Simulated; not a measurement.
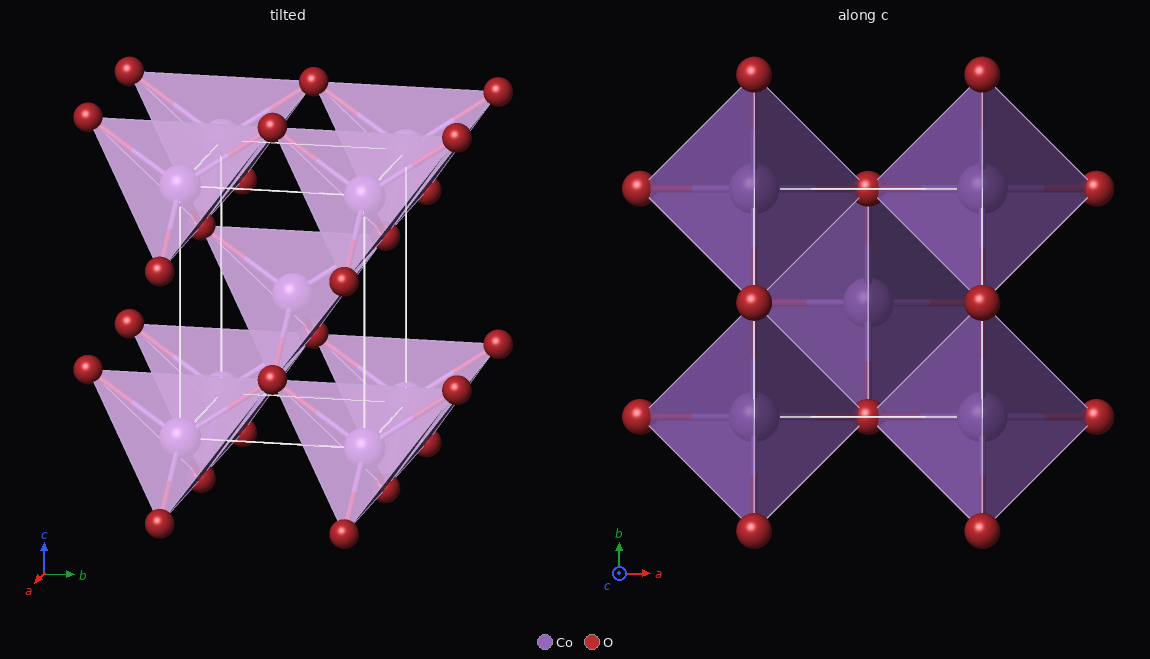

An orthographic polyhedral view of the structure, slightly off an axis and along the c axis. One conventional unit cell is framed, with atoms on its boundary repeated. Some neighbours outside the box are added.

CoO, space group I-4m2 (No. 119), a = 3.204 Å, b = 3.204 Å, c = 4.416 Å, α = 90.00°, β = 90.00°, γ = 90.00°. The starting point was a structure type filled with these elements by a generator (whether the compound takes this form wasn't checked). Earlier steps of the study, as a rule a relaxation of our own, may have changed the cell and positions, so they can lie some per cent off the listed ones. It was run through an electronic-structure code as a DFT input.

This one geometry was computed with an electronic-structure code (DFT, plane waves, PAW) at four levels of theory: LDA, PBE with spin-orbit coupling, PBEsol and r2SCAN.

**Which level gives the highest pressure at this volume, and what does that say about its equilibrium volume?**

Highest: r2SCAN (1.4 GPa), which points to the largest equilibrium volume. Lowest, with the smallest volume: LDA (-17.8 GPa). Levels within 0.5 GPa of each other can't be told apart.

**How does the band gap change with the level of theory?**

LDA: a metal; PBE with spin-orbit coupling: a metal; PBEsol: a metal; r2SCAN: a gap of 0.49 eV on the k-mesh.

**Collect the results in a table.**

| level | cutoff (eV) | k-mesh of the run's cell | gap (eV) | pressure (GPa) | absolute moment (μB/atom) |
| --- | --- | --- | --- | --- | --- |
| LDA | 420 | 12×12×6 | metal | -17.8 | 1.05 |
| PBE with spin-orbit coupling | 420 | 12×12×6 | metal | -0.1 | 1.16 |
| PBEsol | 420 | 12×12×6 | metal | -9.4 | 1.12 |
| r2SCAN | 500 | 12×12×6 | 0.49 | 1.4 | 1.30 |

Gaps are taken on the k-mesh, the band path or extra points of each run.

Wall times with 4 atoms in the input: PBEsol single point, 15 s; LDA single point, 19 s; r2SCAN single point, 55 s; PBE single point with spin-orbit coupling, 97 s. They ran on 2 threads of Arm Neoverse V2. Launch command: `dft run input.yaml --threads 2 --pin off --max-ram 2662MiB --backend cpu --events-out ev --progress --plain --runs-dir out`. This isn't a like-for-like benchmark. The hosts were shared with other jobs. The program was a development build.
